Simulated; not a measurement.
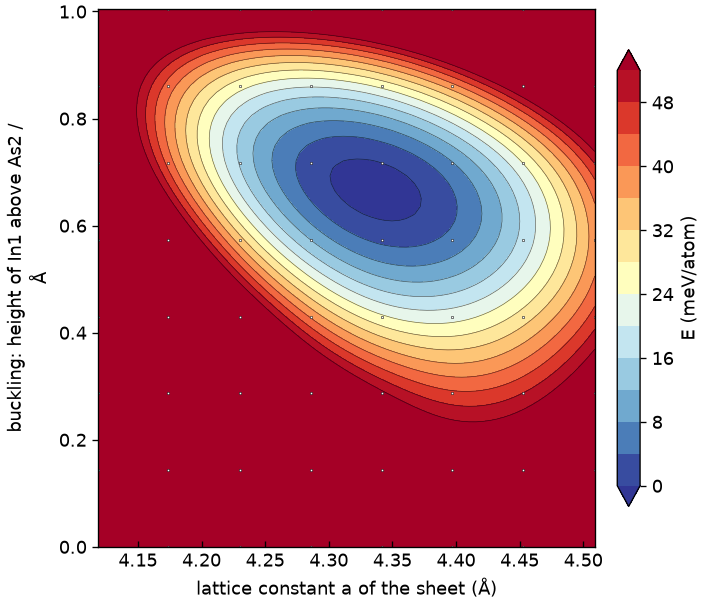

A two-dimensional sheet of InAs of the honeycomb type (2 atoms in the cell). The lattice constant and the buckling of a sheet are varied, nothing relaxed. The first coordinate is: lattice constant a of the sheet (both vectors scaled alike); the second: buckling: height of In1 above As2. Grid: 8 × 8 points. Points are written as (first, second). Energies: meV/atom, counted from the lowest grid point. Computed with an electronic-structure code, DFT PBE+D3(BJ), scalar-relativistic, plane waves, PAW. Settings: cutoff 420 eV, k-mesh 9×9×1, gaussian smearing 0.01 eV, no spin polarisation.

In the figure: filled contours, dots at the grid points, one colour for all values above the top of the scale. Between grid points the surface is interpolated.

### Where is the minimum, and how stiff is the well along each coordinate?

The interpolated minimum is at the first coordinate ≈ 4.336 Å, the second coordinate ≈ 0.669 Å. The curvatures there are about 6.7 eV/Å² and 2.5 eV/Å², with a cross term of about 1.6 eV/Å² (per cell of 2 atoms). Round the minimum the valley is somewhat tilted: raising the first coordinate shifts the best value of the second coordinate downwards (coupling k₁₂/√(k₁₁k₂₂) about 0.4).

PAW datasets: the set soft_1.

The run behind this (2 atoms in its input) needed 11 min of wall time on one thread of Intel Xeon Platinum 8488C (Sapphire Rapids). Command: `dft run input.yaml --threads 1 --pin off --max-ram 3072MiB --backend cpu --events-out ev --progress --plain --runs-dir out`. The host was shared, and the program was a development build.
